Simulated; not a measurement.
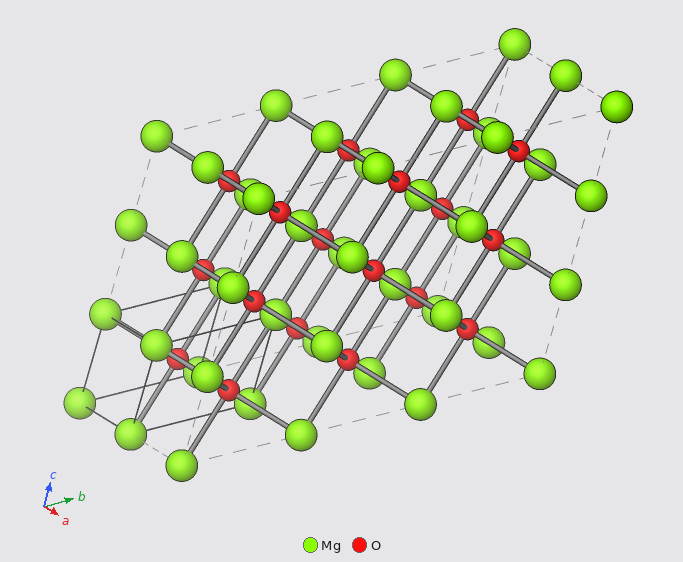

The figure gives a ball-and-stick picture of the atoms, viewed slightly off an axis. The structure is repeated 2×3×3 times; solid lines mark one simulation cell.

The calculation's input:
```yaml
crystal:
  lattice:
    - [0.0062156338, 2.1014458981, 2.1014458981]
    - [2.1014458981, 0.0062156338, 2.1014458981]
    - [2.1014458981, 2.1014458981, 0.0062156338]
  atoms:
    - { symbol: Mg, position: [0.0, 0.0, 0.0] }
    - { symbol: O, position: [0.5, 0.5, 0.5] }
kpoints:
  mp_grid: { grid: [10, 10, 10] }
  band_path:
    path:
      - [0.0, 0.0, 0.0]
      - [0.5, 0.0, 0.5]
      - [0.625, 0.25, 0.625]
      - [0.375, 0.375, 0.75]
      - [0.5, 0.5, 0.5]
      - [0.5, 0.25, 0.75]
    npoints: 1
hamiltonian:
  xc: pbe
scf:
  occupations: { method: fermi_dirac, width: 0.02 }
  n_extra_bands: 4
output:
  forces: true
  stress: true
  eigenvalues: true
```

The calculation used DFT, PBE, plane waves, PAW, with a kinetic-energy cutoff of 420 eV, the zone sampled with 10×10×10 points, Fermi-Dirac smearing of 0.02 eV, no spin polarisation.

Question: Does it come out as a metal, or with a gap?

Answer: An insulator at this level, with a gap of 4.84 eV, direct.

Question: Give the pressure and its sign.

Answer: The computed pressure is 6.6 GPa (compressed: it would expand).

The cell started as a structure type filled with these elements by a generator (whether the compound takes this form wasn't checked). The cell was then strained or its atoms displaced on purpose. It was run through an electronic-structure code as a DFT input.

At this level of theory the cell isn't at rest (compressed, at 7 GPa), so its distances can differ from those at equilibrium, the more so the softer the solid.

The PBE single point behind this (2 atoms in its input) took 0.63 s of wall time on 4 threads (processor not recorded). The program was a development build.
